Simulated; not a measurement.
Band-structure calculation of SrHfN₂ (part 1 of 2)

SrHfN₂ (R-3m, 4 atoms in the cell), computed with DFT, HSE06, plane waves, PAW, no spin polarisation (unnamed code).

The structure was built on a prototype by a generator; it need not be a known phase. The geometry comes from this level: r2SCAN (a point of a series of strains). It belongs to a series of runs on one base structure; here: uniaxial_z strain +3.0%. Figures and captions count atoms from 1; the log counts them from 0 in places.

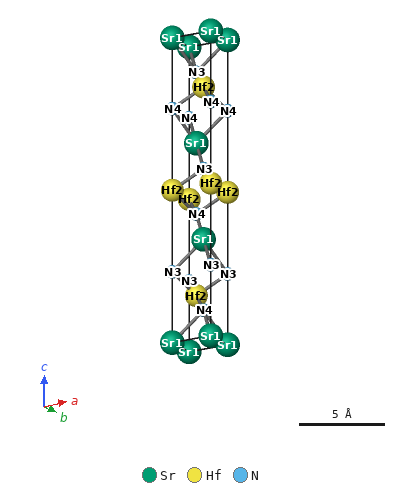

The structure (ball-and-stick view of the cell 3 times as large as that of the calculation, set on its symmetry axes, seen at an oblique angle; atoms are numbered from 1 in the order of the input). An atom can appear more than once, as a periodic image.

### The input
```yaml
crystal:
  lattice:
    - [1.6705994971, 0.9645210694, 6.0808648235]
    - [-1.6705994971, 0.9645210694, 6.0808648235]
    - [0.0, -1.9290421387, 6.0808648235]
  atoms:
    - { symbol: Sr, position: [1.0, 0.0, 0.0] }
    - { symbol: Hf, position: [0.5, 0.5, 0.5] }
    - { symbol: "N", position: [0.2322218668, 0.2322218668, 0.2322218668] }
    - { symbol: "N", position: [0.7677781332, 0.7677781332, 0.7677781332] }
kpoints:
  mp_grid: { grid: [6, 6, 6] }
  band_path:
    path:
      - [0.0, 0.0, 0.0]
      - [0.5, 0.5, 0.5]
      - [0.8155392373, 0.1844607627, 0.5]
      - [0.5, -0.1844607627, 0.1844607627]
      - [0.5, 0.0, 0.0]
      - [0.3422303813, -0.3422303813, 0.0]
      - [0.6577696187, 0.0, 0.3422303813]
      - [0.5, 0.0, 0.5]
      - [0.0, 0.5, 0.5]
    npoints: 1
hamiltonian:
  xc: hse06
scf:
  occupations: { method: fixed }
  n_extra_bands: 5
output:
  forces: true
  stress: true
  eigenvalues: true
```

Machine: 4 threads of Arm Neoverse V1, 24 GiB of memory available, shared host.

Launched with:
```bash
dft run input.yaml --threads 4 --pin off --max-ram 4608MiB --backend cpu --events-out ev --progress --plain --runs-dir out
```

### Log
```
Warning: output.stress: scf.convergence.dr2_threshold = 1e-7 eV (the SCF's general default) is looser than the 4e-10 eV advised for a printed stress (1e-10 eV for each atom of the cell: 4). What an SCF threshold leaves in a stress goes as its square root, and in the free energy as the threshold itself, and one threshold admits the most on a small cell: of the crystals measured, under no hybrid functional and no lock of the moments, on runs that ended without the residual-converged pass, on stresses that held no estimate of that error, the worst erred by over 100 MPa in a component at 1e-7 eV an atom and by under 5 at 1e-10. Set scf.convergence.dr2_threshold to 4e-10 eV or tighter. The threshold is an SCF's pass mark: one that does not reach it within its budget of iterations ends unconverged, or closes short of it on a stop that the run arms, and scf.convergence.dr2_threshold's page says what that costs each kind of run
Warning: output.stress: scf.exx.energy_threshold = 1e-6 eV is looser than the 4e-8 eV advised for a stress under a hybrid functional (1e-8 eV for each atom of the cell: 4). Every SCF of the exchange loop can meet its threshold on dr2 while the loop round them stops early: no threshold on dr2 bounds what that leaves in the stress. Set scf.exx.energy_threshold to 4e-8 eV or tighter. The threshold is the loop's pass mark: a loop that does not reach it within its budget of cycles ends unconverged, and scf.exx.energy_threshold's page has the law
basis.fft_grid_basis auto: the FFT boxes are laid along the combinations [[1, 0, -1], [0, 1, -1], [0, 0, 1]] of the cell's own vectors, 3.341, 3.341 and 6.380 Å long. The dense box has 24×24×45 points. Along the cell's own vectors, as sized, it would have 45×45×45, 3.52 times as many. Of the 12 symmetry operations that the crystal satisfies within crystal.symmetry.tolerance (time reversal apart; of a slab, those that keep its plane) the dense box along the cell's own vectors carries 12, and the one as laid loses 8 of those. basis.fft_grid_basis: typed keeps the cell's own vectors: state it where this run's energies or levels are differenced outside the engine with another run's, or held beside a run that keeps those vectors.
scf.n_extra_bands = 5 over 23 filled bands (N_el = 46.0): the run solves 28 bands
Engine: dft, aarch64-unknown-linux-gnu
Pseudopotentials: kind: paw
Pseudopotential: Sr, paw, valence charge 10, recommended cutoff 420 eV (normal), Sr.paw
Pseudopotential: Hf, paw, valence charge 26, recommended cutoff 420 eV (normal), Hf.paw
Pseudopotential: N, paw, valence charge 5, recommended cutoff 420 eV (normal), N.paw
Functional definition: HSE06
  parameter a = 0.25
  parameter omega = 0.11/bohr
  exchange = pbe_x - a*pbe_x_sr(omega) + a*exact_x_sr(omega)
  correlation = pbe_c
davidson cushion auto → on  (no smearing: the cushion is to keep the highest requested band from converging to the state above it; pin scf.eigensolver.cushion to override)
Crystal: 4 atoms, lattice volume = 58.790 Å³
Basis set: ecut = 420 eV, 1179 PW (Γ), FFT grids on a1−a3, a2−a3, a3, exchange–correlation on 48×48×90 points (8 copies of the dense FFT grid, shifted against one another)
Bands: 28, of which v1, the nominal top of the filled ones, is band 23 counted from 1 (22 counted from 0)
Symmetry: 12 space group operations
Space group: R-3m (ITA 166), of the structure as read, at distance tolerance 3.9e-5 Å
k-points: 32 of 216
Non-local potential: Sr, projectors of the file, l = 0: 3, l = 1: 2, l = 2: 2
Non-local potential: Hf, projectors of the file, l = 0: 3, l = 1: 2, l = 2: 2, l = 3: 3
Non-local potential: N, projectors of the file, l = 0: 2, l = 1: 2, l = 2: 1
PAW form: soft (Blöchl's): semilocal exchange-correlation on the pseudo side does not see the compensation charge
PAW frozen core: Sr, regenerated for the run's functional, and the local potential with it (the file was generated under x = pbe(κ = 0.804, μ = 0.2195149727645171), c = pbe(β = 0.06672455060314922))
PAW frozen core: Hf, regenerated for the run's functional, and the local potential with it (the file was generated under x = pbe(κ = 0.804, μ = 0.2195149727645171), c = pbe(β = 0.06672455060314922))
PAW frozen core: N, regenerated for the run's functional, and the local potential with it (the file was generated under x = pbe(κ = 0.804, μ = 0.2195149727645171), c = pbe(β = 0.06672455060314922))
PAW one-centre angular grid: Sr, 110 points (default); XC on 64 Gauss nodes
PAW one-centre angular grid: Hf, 590 points (default); XC on 64 Gauss nodes
PAW one-centre angular grid: N, 110 points (default); XC on 64 Gauss nodes
Initial density: superposition of atomic densities (neutral atoms: chi_scale 0, normalization atom), corrected by the library's trained network
Initial wavefunctions: pseudopotential atomic-orbital guess
Functional: x = pbe(κ = 0.804, μ = 0.2195149727645171), c = pbe(β = 0.06672455060314922), warm-up for x = pbe(κ = 0.804, μ = 0.2195149727645171) + 0.25 (exact − pbe) at short range (hse, ω = 0.20786987370883472 Å⁻¹), c = pbe(β = 0.06672455060314922); HSE06 as pw.x's `hse` composes it (authors' and Libxc's form: `xc: wpbeh`)
SCF iter   1: F=—  HF=-20038.903520 eV  |F-HF|=—  |Δ(HF+E_count)|=         —  Δρ=2.29e-3  dr2=1.02e-2  ethr=1.77e-3  ⟨swp⟩=8.4  Hψ=4046  notcnv=0
preconditioner: auto → none  [insulator: Δε(μ)=0.210 eV  Ē_g=16.354 eV  n_scr=22 (ndim 8)  ℏωp=31.4 eV  f_vac=0.000]
SCF iter   2: F=—  HF=-20038.904281 eV  |F-HF|=—  |Δ(HF+E_count)|=   7.61e-4  Δρ=1.69e-3  dr2=7.52e-3  ethr=2.22e-5  ⟨swp⟩=4.8  Hψ=2774  notcnv=0  defer=1
iter 3 solved again at ethr=2.65e-7 eV; its pass at ethr=1.63e-5 eV (dr2=1.22e-4 eV) is discarded
SCF iter   3: F=—  HF=-20038.902637 eV  |F-HF|=—  |Δ(HF+E_count)|=   1.64e-3  Δρ=6.94e-4  dr2=1.22e-4  ethr=2.65e-7  ⟨swp⟩=4.5  Hψ=4724  notcnv=0  defer=3
SCF iter   4: F=—  HF=-20038.902731 eV  |F-HF|=—  |Δ(HF+E_count)|=   9.38e-5  Δρ=2.45e-4  dr2=1.69e-5  ethr=2.65e-7  ⟨swp⟩=3.3  Hψ=2318  notcnv=0
SCF iter   5: F=-20038.902747 eV  HF=-20038.902748 eV  |F-HF|=9.82e-7  |Δ(HF+E_count)|=   1.78e-5  Δρ=7.76e-5  dr2=2.92e-6  ethr=3.67e-8  ⟨swp⟩=3.8  Hψ=2608  notcnv=0
SCF 1 stopped early in 5 iterations: F = -20038.902747 eV  dr2 = 2.92e-6
  greatest PAW one-centre occupation: 0.999 electrons in one spin orbital (limit 2), on the Hf atom at site 1 (counted from 0), in its partial waves of l = 0
Initial density: handed on by an earlier stage of this run
Initial wavefunctions: those handed on with the density
Functional: x = pbe(κ = 0.804, μ = 0.2195149727645171) + 0.25 (exact − pbe) at short range (hse, ω = 0.20786987370883472 Å⁻¹), c = pbe(β = 0.06672455060314922); HSE06 as pw.x's `hse` composes it (authors' and Libxc's form: `xc: wpbeh`)
Exchange kernel: α = 0.2500, screened, ω = 0.2079 Å⁻¹, Wigner–Seitz truncation, v(0) = 1045.4515 eV·Å³, q-mesh 6×6×6, nearest image of the exchange supercell L = 20.05 Å, pair-density grid 20×20×45, without the augmentation charges, whose exchange is taken in its separable form by FFT convolution over the k-point mesh (the finest that the files' search goes to), smooth part of the exact exchange by density-matrix convolution
Frozen-core exchange: fock
SCF iter   1: F=—  HF=-20041.722342 eV  |F-HF|=—  |Δ(HF+E_count)|=         —  Δρ=8.30e-3  dr2=5.02e-2  ethr=6.35e-8  ⟨swp⟩=9.4  Hψ=5865  notcnv=0
preconditioner: auto → none  [insulator: Δε(μ)=1.223 eV  Ē_g=16.464 eV  n_scr=22 (ndim 8)  ℏωp=29.1 eV  f_vac=0.000]
SCF iter   2: F=—  HF=-20041.668654 eV  |F-HF|=—  |Δ(HF+E_count)|=   5.37e-2  Δρ=6.51e-3  dr2=2.01e-2  ethr=6.35e-8  ⟨swp⟩=6.9  Hψ=4869  notcnv=0
SCF iter   3: F=—  HF=-20041.664012 eV  |F-HF|=—  |Δ(HF+E_count)|=   4.64e-3  Δρ=1.95e-3  dr2=5.91e-3  ethr=6.35e-8  ⟨swp⟩=6.3  Hψ=4264  notcnv=0
SCF iter   4: F=—  HF=-20041.685063 eV  |F-HF|=—  |Δ(HF+E_count)|=   2.11e-2  Δρ=1.85e-3  dr2=2.76e-3  ethr=6.35e-8  ⟨swp⟩=6.2  Hψ=4347  notcnv=0
SCF iter   5: F=—  HF=-20041.683879 eV  |F-HF|=—  |Δ(HF+E_count)|=   1.18e-3  Δρ=8.77e-4  dr2=3.48e-4  ethr=6.35e-8  ⟨swp⟩=5.3  Hψ=3577  notcnv=0
SCF iter   6: F=—  HF=-20041.683543 eV  |F-HF|=—  |Δ(HF+E_count)|=   3.36e-4  Δρ=2.98e-4  dr2=5.65e-5  ethr=6.35e-8  ⟨swp⟩=4.0  Hψ=3212  notcnv=0
SCF iter   7: F=—  HF=-20041.683839 eV  |F-HF|=—  |Δ(HF+E_count)|=   2.96e-4  Δρ=1.95e-4  dr2=3.12e-5  ethr=5.33e-8  ⟨swp⟩=4.6  Hψ=3085  notcnv=0
SCF iter   8: F=-20041.683829 eV  HF=-20041.683829 eV  |F-HF|=6.60e-7  |Δ(HF+E_count)|=   9.50e-6  Δρ=3.66e-5  dr2=1.92e-6  ethr=5.33e-8  ⟨swp⟩=3.6  Hψ=2553  notcnv=0
SCF 2 stopped early in 8 iterations: F = -20041.683829 eV  dr2 = 1.92e-6
  Residual-converged pass: ⟨swp⟩=4.0  Hψ=2875  notcnv=0  max |occ|·‖R‖ = 6.1e-6 eV (tolerance 6.7e-6 eV)  dr2=1.91e-6  dr2_onsite=5.17e-7  max |Δocc| = 0.0e0
  greatest PAW one-centre occupation: 1.002 electrons in one spin orbital (limit 2), on the Hf atom at site 1 (counted from 0), in its partial waves of l = 0
hybrid outer 1: dexx = +2.311e-2 eV, tail = 1.04e-3 eV
Exchange kernel: α = 0.2500, screened, ω = 0.2079 Å⁻¹, Wigner–Seitz truncation, v(0) = 1045.4515 eV·Å³, q-mesh 6×6×6, nearest image of the exchange supercell L = 20.05 Å, pair-density grid 20×20×45, without the augmentation charges, whose exchange is taken in its separable form by FFT convolution over the k-point mesh (the finest that the files' search goes to), smooth part of the exact exchange by density-matrix convolution
Frozen-core exchange: fock
SCF iter   1: F=—  HF=-20041.683497 eV  |F-HF|=—  |Δ(HF+E_count)|=         —  Δρ=1.10e-4  dr2=5.90e-6  ethr=1.13e-5  ⟨swp⟩=2.2  Hψ=1992  notcnv=0
preconditioner: auto → none  [insulator: Δε(μ)=1.134 eV  Ē_g=16.219 eV  n_scr=22 (ndim 8)  ℏωp=29.1 eV  f_vac=0.001]
SCF iter   2: F=—  HF=-20041.683499 eV  |F-HF|=—  |Δ(HF+E_count)|=   1.86e-6  Δρ=5.07e-5  dr2=1.51e-6  ethr=1.22e-8  ⟨swp⟩=4.8  Hψ=2909  notcnv=0  defer=1
SCF iter   3: F=—  HF=-20041.683499 eV  |F-HF|=—  |Δ(HF+E_count)|=   3.29e-7  Δρ=1.61e-5  dr2=6.76e-8  ethr=3.00e-9  ⟨swp⟩=3.0  Hψ=2256  notcnv=0
SCF iter   4: F=—  HF=-20041.683499 eV  |F-HF|=—  |Δ(HF+E_count)|=   3.38e-7  Δρ=1.25e-5  dr2=1.06e-7  ethr=6.81e-11  ⟨swp⟩=5.6  Hψ=3370  notcnv=0  defer=4
SCF iter   5: F=—  HF=-20041.683499 eV  |F-HF|=—  |Δ(HF+E_count)|=   3.00e-8  Δρ=3.56e-7  dr2=6.84e-10  ethr=6.81e-11  ⟨swp⟩=4.0  Hψ=2498  notcnv=0
SCF iter   6: F=-20041.683499 eV  HF=-20041.683499 eV  |F-HF|=1.45e-9  |Δ(HF+E_count)|=   5.76e-9  Δρ=1.50e-6  dr2=1.72e-9  ethr=1.14e-12 (applied; sched 1.00e-12)  ⟨swp⟩=6.8  Hψ=3130  notcnv=0
SCF 3 converged in 6 iterations: F = -20041.683499 eV  dr2 = 1.72e-9
  Residual-converged pass: ⟨swp⟩=3.5  Hψ=2137  notcnv=0  max |occ|·‖R‖ = 4.1e-7 eV (tolerance 4.3e-7 eV)  dr2=1.72e-9  dr2_onsite=5.04e-11  max |Δocc| = 0.0e0
hybrid outer 2: dexx = +1.932e-6 eV, tail = 1.43e-7 eV, Δε = 9.50e-3 eV (about 3.98e-4 eV left of the loop's levels), ΔF = 7.25e-3 eV/Å (tail 1.54e-3)
Exchange kernel: α = 0.2500, screened, ω = 0.2079 Å⁻¹, Wigner–Seitz truncation, v(0) = 1045.4515 eV·Å³, q-mesh 6×6×6, nearest image of the exchange supercell L = 20.05 Å, pair-density grid 20×20×45, without the augmentation charges, whose exchange is taken in its separable form by FFT convolution over the k-point mesh (the finest that the files' search goes to), smooth part of the exact exchange by density-matrix convolution
Frozen-core exchange: fock
SCF iter   1: F=—  HF=-20041.683499 eV  |F-HF|=—  |Δ(HF+E_count)|=         —  Δρ=4.92e-6  dr2=2.00e-8  ethr=1.56e-9  ⟨swp⟩=4.9  Hψ=2211  notcnv=0
preconditioner: auto → none  [insulator: Δε(μ)=1.135 eV  Ē_g=16.220 eV  n_scr=22 (ndim 8)  ℏωp=29.1 eV  f_vac=0.001]
SCF iter   2: F=-20041.683499 eV  HF=-20041.683499 eV  |F-HF|=1.75e-10  |Δ(HF+E_count)|=   3.46e-9  Δρ=1.25e-6  dr2=4.01e-10  ethr=3.03e-11  ⟨swp⟩=3.9  Hψ=2599  notcnv=0
SCF 4 converged in 2 iterations: F = -20041.683499 eV  dr2 = 4.01e-10
  Residual-converged pass: ⟨swp⟩=3.6  Hψ=2583  notcnv=0  max |occ|·‖R‖ = 4.2e-7 eV (tolerance 4.3e-7 eV)  dr2=4.07e-10  dr2_onsite=1.30e-10  max |Δocc| = 0.0e0
```

The HSE06 single point behind this (4 atoms in its input) took 2.3 min on 4 threads of Arm Neoverse V1. The machine was shared with other jobs. The unnamed code was a development build.
